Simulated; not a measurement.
## Electronic structure of PtS2 in real space

```
CELL_PARAMETERS angstrom
6.88785 0.00000 0.39129
0.00000 6.44391 0.00000
-2.99541 0.00000 4.96698
ATOMIC_POSITIONS crystal
Pt 0.00000 0.83876 0.75000
Pt 0.50000 0.33876 0.75000
Pt 0.00000 0.16124 0.25000
Pt 0.50000 0.66124 0.25000
S 0.18324 0.83811 0.20837
S 0.68324 0.33811 0.20837
S 0.31676 0.66189 0.79163
S 0.81676 0.16189 0.79163
S 0.31676 0.33811 0.29163
S 0.81676 0.83811 0.29163
S 0.18324 0.16189 0.70837
S 0.68324 0.66189 0.70837
```

Space group C2/c; a cell that goes back to a database of computed crystals (as listed there, or changed since), not necessarily the ambient phase; started from the TiO2-15 prototype, which need not be the ambient phase.

Theory: DFT, r2SCAN+rVV10, plane waves, PAW.

Core electrons are frozen (PAW), and the valence fields are smoothed inside the atomic spheres.

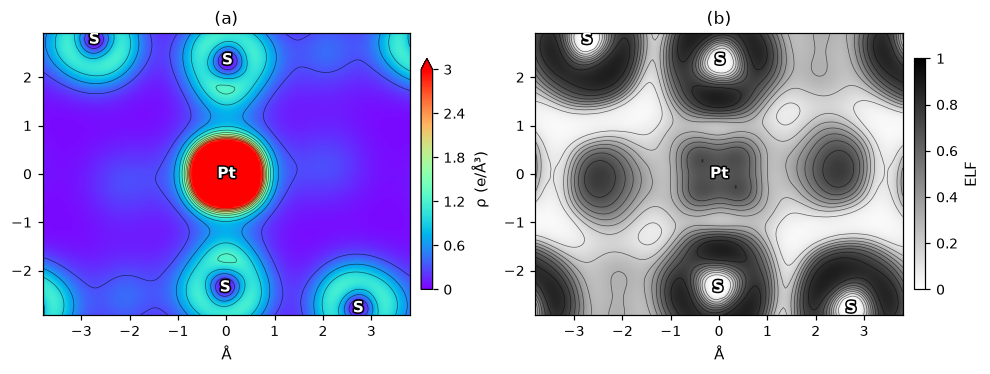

Figure 1. (a) valence charge density (pseudo); (b) electron localisation function on the (010) plane of the conventional cell.

> What do the fields say about this system?

- The section cuts through Pt and S sites.
- Pt–S (2.35 Å): the density is about 0.72 e/Å³ at the midpoint; the ELF peaks at about 0.90 in the valence shell of S, 0.8 Å from its nucleus, and is about 0.45 at the midpoint.
- Between the atoms the lowest density in this plane is 0.04 e/Å³.
- The features right at Pt lie inside the PAW spheres, where the map follows smoothed inner orbitals and isn't to be read closely.

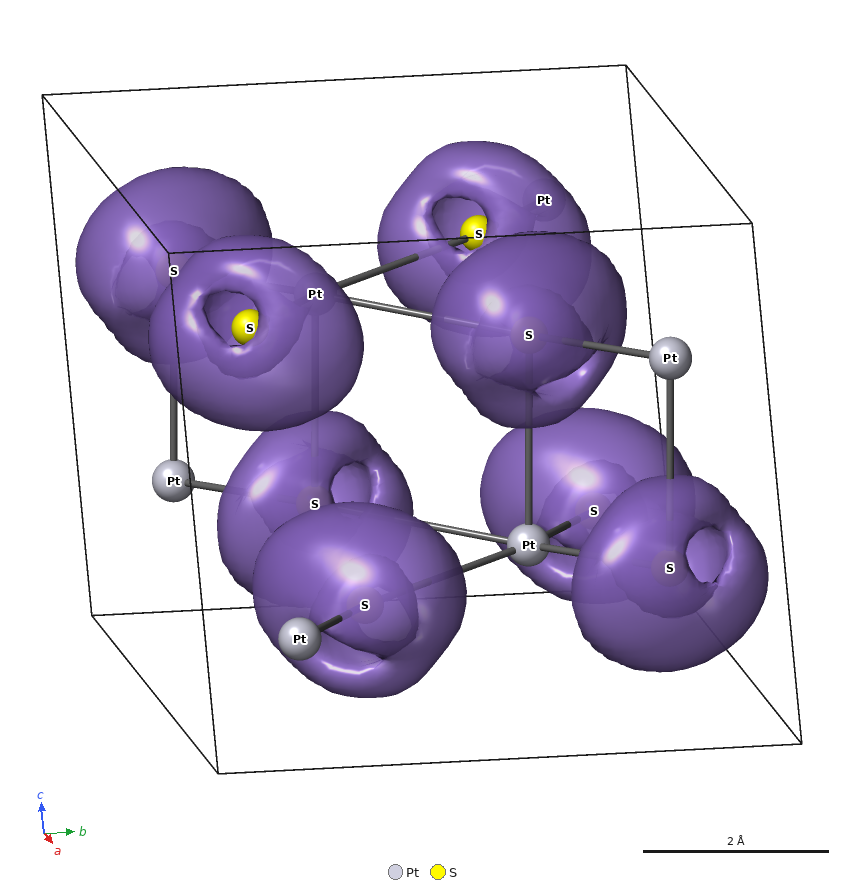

Figure 2. Isosurface of the electron localisation function at 0.75 (purple), seen slightly off an axis. Core shells and regions of very low density are left out. Sticks mark near contacts.

> What do the ELF domains correspond to?

At this value the surface marks out eight regions wrapped around S (the valence shell of each), counted in one cell of 12 atoms. Regions shared between cells count once. Along the contacts the grid gives the following. Pt–S (2.51 Å): the ELF peaks at about 0.85 in the valence shell of S, 0.8 Å from its nucleus, and drops to about 0.25 between the two atoms.

Cost: the r2SCAN+rVV10 single point behind this (6 atoms in its input) took 29 s of wall time on 2 threads of Arm Neoverse V1, with a peak memory of 0.87 GiB. Command: `dft run input.yaml --threads 2 --pin off --max-ram 2211MiB --backend cpu --events-out ev --progress --plain --runs-dir out`. The host was shared, and the program was a development build.
